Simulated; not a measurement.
## Geometry relaxation of BeAu

System: BeAu (Fm-3m, 2 atoms in the cell).
Method: DFT PBE, scalar-relativistic, plane waves, PAW, no spin polarisation.

The structure was made by a generator, so it may or may not be a known phase. Figures and captions count atoms from 1; the log counts them from 0 in places.

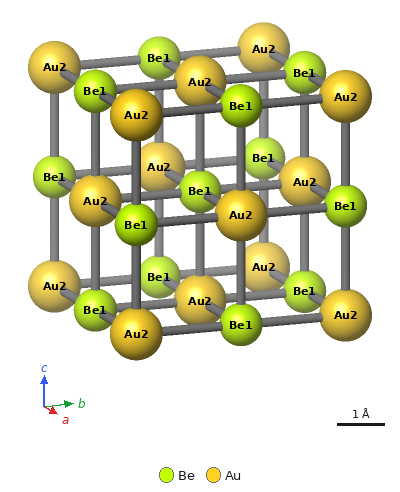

**Figure 1.** The structure as given in the input (ball-and-stick view of the cell 4 times as large as that of the calculation, set on its symmetry axes, seen slightly off an axis; atoms are numbered from 1 in the order of the input). Near neighbours in the crystal (not all of them lie inside the picture): Be has 6 Au at 2.43 Å; Au has 6 Be at 2.43 Å.

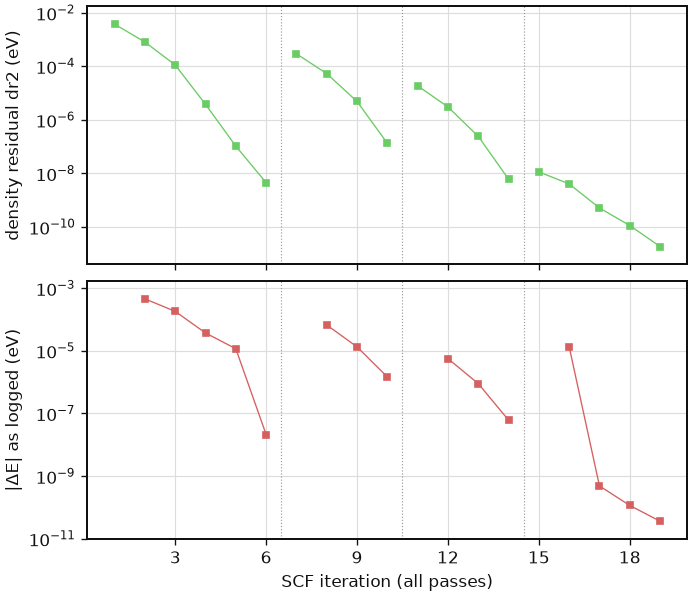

**Figure 2.** Convergence of the self-consistent field: density residual dr2 and size of the energy change against the SCF iteration. The dotted lines part the SCF passes of the relaxation: geometry steps, rejected trials and re-solves on a re-selected basis. The passes take 6, 4, 4 and 5 iterations.

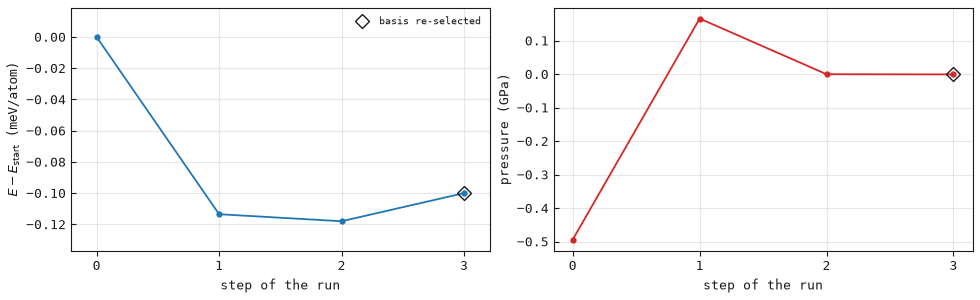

**Figure 3.** Progress of the relaxation, step by step (the first geometry is step 0 here and step 1 in the log). After 2 geometry steps the energy has fallen by 0.1 meV per atom. All forces vanish by symmetry, so only the cell relaxes. The pressure goes from −0.49 to 0.00 GPa. The atoms keep their places relative to the cell (all moves are under 0.005 Å). A last SCF at the same geometry on a re-selected plane-wave basis shifts the energy by +0.0 meV per atom.

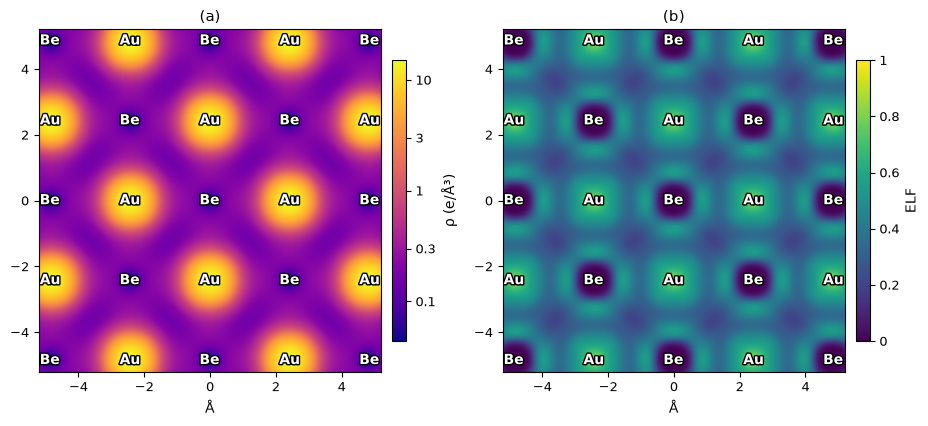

**Figure 4.** (a) valence charge density (pseudo); (b) ELF on the (010) plane of the conventional cell. Atoms in the plane: Be and Au. Be–Au (2.43 Å): ρ is about 0.44 e/Å³ halfway; the ELF is about 0.40 at the midpoint; no shared electron pair. Away from the nuclei the density in this plane falls to 0.15 e/Å³ at its lowest. The strong features right at Au lie inside the PAW spheres (semicore, d or f shells) and say nothing about bonding. In a PAW calculation such maps are meaningful between the atoms, not at the nuclei.

The input and output of the run follow.

### Input
```yaml
crystal:
  lattice:
    - [0.0, 2.4311509947, 2.4311509947]
    - [2.4311509947, 0.0, 2.4311509947]
    - [2.4311509947, 2.4311509947, 0.0]
  atoms:
    - { symbol: Be, position: [0.5, 0.5, 0.5] }
    - { symbol: Au, position: [0.0, 0.0, 0.0] }
basis:
  ecutwfc: 420
kpoints:
  mp_grid: { grid: [20, 20, 20] }
hamiltonian:
  xc: pbe
scf:
  occupations: { method: gaussian, width: 0.1 }
output:
  forces: true
  stress: true
  eigenvalues: true
  write_density: true
  write_potential: true
  elf: true
  volumetric_format: npy
relax:
  adjacent_minimum: "off"
  f_tol: 0.01
  max_steps: 80
  cell: { stress_tol: 0.05 }
```

Run as:
```bash
dft run input.yaml --threads 1 --pin off --max-ram 2048MiB --backend cpu --events-out ev --progress --plain --runs-dir out
```

### Log
```
Engine: dft, aarch64-unknown-linux-gnu
Pseudopotentials: kind: paw
Pseudopotential: Be, paw, valence charge 2, recommended cutoff 420 eV (normal), Be.paw
Pseudopotential: Au, paw, valence charge 19, recommended cutoff 420 eV (normal), Au.paw
Functional definition: PBE
  parameter kappa = 0.804
  parameter beta = 0.06672455060314922
  exchange = pbe_x(kappa = kappa, mu = beta*pi^2/3)
  correlation = pbe_c(beta = beta)
Crystal: 2 atoms, lattice volume = 28.739 Å³
Basis set: ecut = 420 eV, 537 PW (Γ), exchange–correlation on 48×48×48 points (8 copies of the dense FFT grid, shifted against one another)
Bands: 15, of which v1, the nominal top of the filled ones, is band 11 counted from 1 (10 counted from 0)
Symmetry: 48 space group operations
Space group: Fm-3m (ITA 225), of the structure as read, at distance tolerance 3.1e-5 Å
k-points: 256 of 8000
Non-local potential: Be, projectors of the file, l = 0: 2, l = 1: 2, l = 2: 1
Non-local potential: Au, projectors of the file, l = 0: 3, l = 1: 2, l = 2: 2, l = 3: 1
PAW form: soft (Blöchl's): semilocal exchange-correlation on the pseudo side does not see the compensation charge
PAW one-centre angular grid: Be, 110 points (default); XC on 64 Gauss nodes
PAW one-centre angular grid: Au, 590 points (default); XC on 64 Gauss nodes
Initial density: superposition of atomic densities (neutral atoms: chi_scale 0, normalization atom), corrected by the library's trained network
Initial wavefunctions: pseudopotential atomic-orbital guess
Functional: x = pbe(κ = 0.804, μ = 0.2195149727645171), c = pbe(β = 0.06672455060314922)
SCF iter   1: F=—  HF=-13241.898529 eV  |F-HF|=—  |Δ(HF+E_count)|=         —  Δρ=3.02e-3  dr2=3.75e-3  ethr=1.77e-3  ⟨swp⟩=5.2  Hψ=19969  notcnv=0
preconditioner: auto → Kerker (q_TF=auto, 2.589 Å⁻¹)  [metal: Δε(μ)=0.037 eV  Ē_g=11.375 eV  σ=0.100 eV  W_gap=0.20  n_scr=14 (ndim 8)  ℏωp=25.0 eV  f_vac=0.000  D(μ)=0.53/eV (n_scr^D=0)]
SCF iter   2: F=—  HF=-13241.898071 eV  |F-HF|=—  |Δ(HF+E_count)|=   4.58e-4  Δρ=1.53e-3  dr2=8.06e-4  ethr=1.79e-5  ⟨swp⟩=1.5  Hψ=6402  notcnv=0
SCF iter   3: F=—  HF=-13241.897889 eV  |F-HF|=—  |Δ(HF+E_count)|=   1.82e-4  Δρ=5.29e-4  dr2=1.12e-4  ethr=3.84e-6  ⟨swp⟩=1.1  Hψ=3746  notcnv=0
SCF iter   4: F=—  HF=-13241.897851 eV  |F-HF|=—  |Δ(HF+E_count)|=   3.72e-5  Δρ=1.11e-4  dr2=3.78e-6  ethr=5.34e-7  ⟨swp⟩=2.0  Hψ=4477  notcnv=0
SCF iter   5: F=—  HF=-13241.897863 eV  |F-HF|=—  |Δ(HF+E_count)|=   1.17e-5  Δρ=2.44e-5  dr2=1.04e-7  ethr=1.80e-8  ⟨swp⟩=2.2  Hψ=5088  notcnv=0
SCF iter   6: F=-13241.897863 eV  HF=-13241.897863 eV  |F-HF|=7.46e-10  |Δ(HF+E_count)|=   2.13e-8  Δρ=4.09e-6  dr2=4.50e-9  ethr=4.76e-10  ⟨swp⟩=8.5  Hψ=20962  notcnv=0
SCF 1 converged in 6 iterations: F = -13241.897863 eV  dr2 = 4.50e-9
  greatest PAW one-centre occupation: 1.000 electrons in one spin orbital (limit 2), on the Au atom at site 1 (counted from 0), in its partial waves of l = 0
relax step   1: F+E_penalty+E_count = -13241.89786316 eV  Δ(F+E_penalty+E_count) = +0.000e0 eV  max|allowed force component| = 6.179e-30 eV/Å  Δτ_max = 0.0000 Å  P = -0.494 GPa  Ω = 28.739 Å³  (6 SCF iters, dr2 threshold 1.00e-7 eV, accepted)
Crystal: 2 atoms, lattice volume = 28.569 Å³
Initial density: handed on by an earlier stage of this run
Initial wavefunctions: those handed on with the density
iter 1 solved again at ethr=1.13e-6 eV; its pass at ethr=3.10e-3 eV (dr2=2.38e-4 eV) is discarded
SCF iter   1: F=—  HF=-13241.898172 eV  |F-HF|=—  |Δ(HF+E_count)|=         —  Δρ=8.03e-4  dr2=2.93e-4  ethr=1.13e-6  ⟨swp⟩=2.6  Hψ=23198  notcnv=0
preconditioner: auto → Kerker (q_TF=auto, 2.592 Å⁻¹)  [metal: Δε(μ)=0.041 eV  Ē_g=11.381 eV  σ=0.100 eV  W_gap=0.22  n_scr=14 (ndim 8)  ℏωp=25.0 eV  f_vac=0.000  D(μ)=0.52/eV (n_scr^D=0)]
SCF iter   2: F=—  HF=-13241.898105 eV  |F-HF|=—  |Δ(HF+E_count)|=   6.72e-5  Δρ=3.72e-4  dr2=5.34e-5  ethr=1.13e-6  ⟨swp⟩=1.9  Hψ=5190  notcnv=0
SCF iter   3: F=—  HF=-13241.898092 eV  |F-HF|=—  |Δ(HF+E_count)|=   1.34e-5  Δρ=1.25e-4  dr2=4.86e-6  ethr=2.54e-7  ⟨swp⟩=1.5  Hψ=4559  notcnv=0
SCF iter   4: F=-13241.898090 eV  HF=-13241.898090 eV  |F-HF|=6.13e-8  |Δ(HF+E_count)|=   1.47e-6  Δρ=2.24e-5  dr2=1.34e-7  ethr=9.52e-10  ⟨swp⟩=6.4  Hψ=23183  notcnv=0
SCF 2 converged in 4 iterations: F = -13241.898090 eV  dr2 = 1.34e-7
relax step   2: F+E_penalty+E_count = -13241.89809019 eV  Δ(F+E_penalty+E_count) = -2.270e-4 eV  max|allowed force component| = 3.279e-30 eV/Å  Δτ_max = 0.0000 Å  P = +0.166 GPa  Ω = 28.569 Å³  energy of the carried Pulay correction = +5.190e-5 eV  (4 SCF iters, dr2 threshold 2.00e-7 eV, accepted)
Crystal: 2 atoms, lattice volume = 28.611 Å³
iter 1 solved again at ethr=6.94e-8 eV; its pass at ethr=3.10e-3 eV (dr2=1.46e-5 eV) is discarded
SCF iter   1: F=—  HF=-13241.898095 eV  |F-HF|=—  |Δ(HF+E_count)|=         —  Δρ=2.07e-4  dr2=1.87e-5  ethr=6.94e-8  ⟨swp⟩=2.6  Hψ=23168  notcnv=0
preconditioner: auto → Kerker (q_TF=auto, 2.591 Å⁻¹)  [metal: Δε(μ)=0.043 eV  Ē_g=11.382 eV  σ=0.100 eV  W_gap=0.23  n_scr=14 (ndim 8)  ℏωp=25.0 eV  f_vac=0.000  D(μ)=0.52/eV (n_scr^D=0)]
SCF iter   2: F=—  HF=-13241.898100 eV  |F-HF|=—  |Δ(HF+E_count)|=   5.65e-6  Δρ=9.22e-5  dr2=3.04e-6  ethr=6.94e-8  ⟨swp⟩=2.0  Hψ=5309  notcnv=0
SCF iter   3: F=—  HF=-13241.898099 eV  |F-HF|=—  |Δ(HF+E_count)|=   9.01e-7  Δρ=3.05e-5  dr2=2.43e-7  ethr=1.45e-8  ⟨swp⟩=1.7  Hψ=4897  notcnv=0
SCF iter   4: F=-13241.898099 eV  HF=-13241.898099 eV  |F-HF|=2.50e-9  |Δ(HF+E_count)|=   6.14e-8  Δρ=5.08e-6  dr2=6.11e-9  ethr=3.28e-10  ⟨swp⟩=7.1  Hψ=20232  notcnv=0
SCF 3 converged in 4 iterations: F = -13241.898099 eV  dr2 = 6.11e-9
relax step   3: F+E_penalty+E_count = -13241.89809923 eV  Δ(F+E_penalty+E_count) = -9.045e-6 eV  max|allowed force component| = 2.350e-30 eV/Å  Δτ_max = 0.0000 Å  P = -0.000 GPa  Ω = 28.611 Å³  energy of the carried Pulay correction = +3.888e-5 eV  (4 SCF iters, dr2 threshold 6.89e-8 eV, accepted)
Initial wavefunctions: pseudopotential atomic-orbital guess (no wavefunctions were taken with the density)
iter 1 solved again at ethr=4.95e-8 eV; its pass at ethr=3.10e-3 eV (dr2=1.04e-5 eV) is discarded
SCF iter   1: F=—  HF=-13241.898050 eV  |F-HF|=—  |Δ(HF+E_count)|=         —  Δρ=1.13e-5  dr2=1.14e-8  ethr=4.95e-8  ⟨swp⟩=3.0  Hψ=30193  notcnv=0
preconditioner: auto → Kerker (q_TF=auto, 2.591 Å⁻¹)  [metal: Δε(μ)=0.042 eV  Ē_g=11.379 eV  σ=0.100 eV  W_gap=0.23  n_scr=14 (ndim 8)  ℏωp=25.0 eV  f_vac=0.000  D(μ)=0.52/eV (n_scr^D=0)]
SCF iter   2: F=—  HF=-13241.898063 eV  |F-HF|=—  |Δ(HF+E_count)|=   1.36e-5  Δρ=6.19e-6  dr2=4.04e-9  ethr=5.44e-11  ⟨swp⟩=2.3  Hψ=6093  notcnv=0
SCF iter   3: F=—  HF=-13241.898063 eV  |F-HF|=—  |Δ(HF+E_count)|=  4.87e-10  Δρ=1.10e-6  dr2=5.11e-10  ethr=1.92e-11  ⟨swp⟩=2.0  Hψ=6321  notcnv=0
SCF iter   4: F=—  HF=-13241.898063 eV  |F-HF|=—  |Δ(HF+E_count)|=  1.16e-10  Δρ=5.37e-7  dr2=1.13e-10  ethr=2.43e-12  ⟨swp⟩=1.0  Hψ=3851  notcnv=0
SCF iter   5: F=-13241.898063 eV  HF=-13241.898063 eV  |F-HF|=1.09e-11  |Δ(HF+E_count)|=  3.64e-11  Δρ=2.12e-7  dr2=1.85e-11  ethr=1.00e-12  ⟨swp⟩=4.0  Hψ=16402  notcnv=0
SCF 4 converged in 5 iterations: F = -13241.898063 eV  dr2 = 1.85e-11
relax step   4: F+E_penalty+E_count = -13241.89806334 eV  Δ(F+E_penalty+E_count) = +3.589e-5 eV  max|allowed force component| = 1.003e-30 eV/Å  Δτ_max = 0.0000 Å  P = -0.001 GPa  Ω = 28.611 Å³  stress off target by 8.22e-4 GPa  SCF on the basis re-selected at this cell (its energy is not comparable with the rows above)  (5 SCF iters)
basis re-selected at this cell: Δ(F+E_penalty+E_count) = +3.589e-5 eV, ΔP = -0.001 GPa vs the last step (what re-selecting the basis moved, of the pressure what is left beyond the Pulay correction that the steps carried, after the strain that the cell walked since its last selection, with what the two solves' SCF thresholds leave and, on support functions, any second-order correction that the steps lacked; it is no measure of the basis error at this ecutwfc). This SCF's stress stands 8.22e-4 GPa from its target on what of the cell is left free (relax.cell.stress_tol is 5.00e-2 GPa) and its largest allowed force component is 1.00e-30 eV/Å (relax.f_tol is 1.00e-2 eV/Å): within both
SCF converged after 5 iterations
Free energy (F): -13241.898063 eV
Harris-Foulkes:  -13241.898063 eV  (|F-HF|=1.09e-11)
Internal energy: -13241.895440 eV  (E = F + TS)
E sigma→0 (E₀):  -13241.896752 eV
Entropy (-TS):   -0.002623 eV (-1.312 meV/atom)
Fermi energy:    14.437368 eV
--- Per-component energies (eV) ---
  E_band       = -318.072568
  E_kinetic    = 623.002001
  E_local      = -2288.055750  (includes V_loc(G=0)·N_el)
  E_nonlocal   = 75.905144
  E_hartree    = 964.406154
  E_xc         = -247.619897
  E_vxc        = -295.858272  (∫ρ·V_xc dr)
  E_paw        = -9765.065570  (= ΣΔE_a)
  E_vpaw       = -361.879615  (= ΣTr[D̂ρ^β])
  E_aug_tail   = 0.001370  (compensation charges beyond the density's cutoff)
  E_ewald      = -2604.468893
  E_smearing   = -0.002623  (= −TS)
  E_closure    = 0.000000  (closes the sum)
  Σ components = -13241.898063   (vs F -13241.898063, Δ=0.00e0)
--- Forces (eV/Å), atoms counted from 1 ---
  atom   1  Be     0.00000000    -0.00000000    -0.00000000
  atom   2  Au    -0.00000000     0.00000000     0.00000000
  max |Σ_I F_I| component: 1.15e-30 eV/Å
--- Stress (GPa, compression-positive) ---
       -0.000822       0.000000      -0.000000
        0.000000      -0.000822       0.000000
        0.000000       0.000000      -0.000822
  P = ⅓ Tr σ = -0.0008 GPa (-0.008 kbar)
--- Band table (eV; the first three rows and the last of 256) ---
  k-point 0: bands = ["-91.8269", "-43.2327", "-43.2327", "-43.2327", "4.6609", "9.3799", "9.3799", "9.3799", "9.6743", "9.6743", "19.2817", "19.2817", "19.2817", "25.6963", "29.2135"]
  k-point 1: bands = ["-91.8269", "-43.2333", "-43.2328", "-43.2328", "4.7122", "9.3632", "9.3924", "9.3924", "9.6566", "9.6566", "19.1693", "19.3446", "19.3446", "25.6675", "29.2106"]
  k-point 2: bands = ["-91.8269", "-43.2351", "-43.2331", "-43.2331", "4.8647", "9.3173", "9.4083", "9.4083", "9.6279", "9.6279", "18.8320", "19.5275", "19.5275", "25.5453", "28.8801"]
  k-point 255: bands = ["-91.8261", "-43.2495", "-43.2495", "-43.2426", "7.8576", "9.0206", "9.0206", "9.1178", "10.7499", "13.1532", "14.2127", "14.2127", "16.7386", "24.9132", "27.0129"]
--- Relaxed structure (3 steps of the walk, 3 accepted, 1 SCFs on fresh bases) ---
  F+E_penalty+E_count = -13241.89806334 eV   max|allowed force component| = 1.003e-30 eV/Å   (the final SCF, on the basis selected at the relaxed cell)
  cell:  # Å, volume = 28.6114 Å³
    - [-1.4776578895397212e-33, 2.4275598139533208, 2.4275598139533208]
    - [2.4275598139533208, -1.019074406579116e-34, 2.4275598139533208]
    - [2.4275598139533208, 2.4275598139533208, -3.5667604230269127e-34]
  atoms:
    - { symbol: Be, position: [0.5, 0.5, 0.5] }
    - { symbol: Au, position: [1.0562513797434132e-34, -9.242199572754939e-35, -9.242199572755044e-35] }
```

### Trajectory as extended XYZ (Å, eV, eV/Å), 4 frames, from step=1 to step=4
```
2
Lattice="0.0000 2.4312 2.4312 2.4312 0.0000 2.4312 2.4312 2.4312 0.0000" Properties=species:S:1:pos:R:3:forces:R:3 step=1 energy=-13241.89786 pressure_GPa=-0.49
Be    2.4312    2.4312    2.4312    0.0000   0.0000   0.0000
Au    0.0000    0.0000    0.0000    0.0000   0.0000   0.0000
2
Lattice="0.0000 2.4264 2.4264 2.4264 0.0000 2.4264 2.4264 2.4264 0.0000" Properties=species:S:1:pos:R:3:forces:R:3 step=2 energy=-13241.89809 pressure_GPa=0.17
Be    2.4264    2.4264    2.4264    0.0000   0.0000   0.0000
Au    0.0000    0.0000    0.0000    0.0000   0.0000   0.0000
2
Lattice="0.0000 2.4276 2.4276 2.4276 0.0000 2.4276 2.4276 2.4276 0.0000" Properties=species:S:1:pos:R:3:forces:R:3 step=3 energy=-13241.89810 pressure_GPa=-0.00
Be    2.4276    2.4276    2.4276    0.0000   0.0000   0.0000
Au    0.0000    0.0000    0.0000    0.0000   0.0000   0.0000
2
Lattice="0.0000 2.4276 2.4276 2.4276 0.0000 2.4276 2.4276 2.4276 0.0000" Properties=species:S:1:pos:R:3:forces:R:3 step=4 energy=-13241.89806 pressure_GPa=-0.00
Be    2.4276    2.4276    2.4276    0.0000   0.0000   0.0000
Au    0.0000    0.0000    0.0000    0.0000   0.0000   0.0000
```

### Summary

| quantity | value |
| --- | --- |
| outcome | converged |
| space group (tolerance 0.01 Å) | Fm-3m (225) |
| electrons treated | 21 |
| free energy | −13241.8981 eV |
| Fermi energy | 14.437 eV |
| gap on the k-point mesh | none (metallic) |
| pressure | 0.00 GPa |
| final volume | 28.61 Å³ |
| largest force (length of the vector) at the end | under 0.001 eV/Å |
| final cell | a = 3.433 Å, b = 3.433 Å, c = 3.433 Å, α = 60.00°, β = 60.00°, γ = 60.00° |
| hardware | 1 thread of Arm Neoverse V1, 24 GiB of memory available, shared host |
| wall time | 23 s |
| peak memory | 0.39 GiB |

### Notes

Spin–orbit coupling is left out, which matters for Au.
